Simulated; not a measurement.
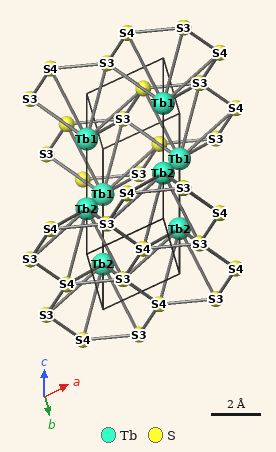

A crystal of TbS (a generated structure, set up in P6/mmm) (coarse preliminary run), before the relaxation. The picture is a ball-and-stick view of the cell of the calculation, seen from a free direction.

The calculation used DFT PBE, scalar-relativistic, plane waves, PAW; 4f electrons in the core of a trivalent norm-conserving potential.

Input file:
```yaml
crystal:
  lattice:
    - [4.07219365, 0.0, 0.0]
    - [-2.03609682, 3.52662315, 0.0]
    - [0.0, 0.0, 8.00453056]
  atoms:
    - { symbol: Tb, position: [0.0, 0.0, 0.71744205] }
    - { symbol: Tb, position: [0.0, 0.0, 0.28255795] }
    - { symbol: S, position: [0.33333333, 0.66666667, 0.0] }
    - { symbol: S, position: [0.66666667, 0.33333333, 0.0] }
basis:
  ecutwfc: 690
kpoints:
  mp_grid: { grid: [6, 6, 2] }
hamiltonian:
  xc: pbe
  pseudopotentials:
    kind: paw
    paw: { Tb: "pseudopotentials/pbe/nc/lanthanide_3plus/Tb.nc.paw" }
scf:
  occupations: { method: gaussian, width: 0.1 }
  lower_state_search: "off"
output:
  forces: true
  stress: true
  eigenvalues: true
relax:
  adjacent_minimum: "off"
  f_tol: 0.04
  max_steps: 70
  cell: { stress_tol: 0.4 }
```

Launched with:
```bash
dft run input.yaml --threads 1 --pin off --max-ram 2560MiB --backend cpu --events-out ev --progress --plain --runs-dir out
```

> What does the optimiser find from here?

The largest moves relative to the cell, 0.34 Å, are those of Tb1 and Tb2. Tb2 goes along −c. S stays in place. The volume changes by −4.8 %, with a = b 4.072 → 4.495 Å (+10.4 %), c 8.005 → 6.254 Å (−21.9 %). Near-neighbour distances that change, for instance: Tb1–Tb2 4.523 → 2.850 Å, Tb1–S3 3.262 → 2.961 Å, S3–S4 2.351 → 2.595 Å, Tb1–Tb2 (another image) 3.481 → 3.404 Å. Among the angles between lasting bonds that change: S3–Tb2–S4 92.2° → 122.5°, S3–Tb2–S3 77.2° → 98.8°. The space group stays P6/mmm (No. 191). The energy falls by 729 meV per atom in 7 accepted moves (9 points after the start). Largest force component: 1.6 eV/Å at the start, 0.018 eV/Å at the end. Pressure: −2.85 GPa at the start and 0.07 GPa at the end. The line search rejected the trial step at point 7 of the run, counted from 0. The SCF was repeated once at an unchanged geometry on a basis and grid sized afresh for the cell, which shifted the energy by 1.7 meV per atom at most.

History of the run:

```csv
step,"E − E(0), meV/atom","largest force component, eV/Å","pressure, GPa","volume, Å³/atom",note
0,0.00,1.6319,-2.85,28.738,
1,-269.42,2.0060,-2.99,28.077,
2,-523.53,0.8717,-0.31,27.240,
3,-637.30,0.0807,1.84,26.597,
4,-702.55,0.0645,1.64,26.498,
5,-718.99,0.5603,-1.49,27.753,
6,-727.08,0.0754,-0.32,27.595,
7,-727.02,0.0496,0.46,27.050,rejected
8,-727.52,0.0173,-0.05,27.363,
9,-729.23,0.0178,0.07,27.363,"same geometry, new basis"
```

The structure at the end:

```
Tb S
1.0
     4.49530    0.00000    0.00000
    -2.24765    3.89304    0.00000
     0.00000    0.00000    6.25434
Tb S
2 2
Direct
  0.00000 0.00000 0.77215
  0.00000 0.00000 0.22785
  0.33333 0.66667 0.00000
  0.66667 0.33333 0.00000
```

The end point in the same view:

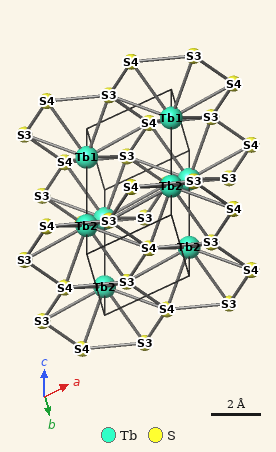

Limits of the set-up: the k-point mesh may be coarse for a cell with partly filled bands; without a dispersion correction the spacing of layers or molecules that only dispersion holds together is unreliable.

The PBE cell relaxation behind this (4 atoms in its input) took 44 s of wall time on one thread of Intel Xeon at 2.7 GHz, with a peak memory of 0.44 GiB. The host was shared with other jobs. The program was a development build.
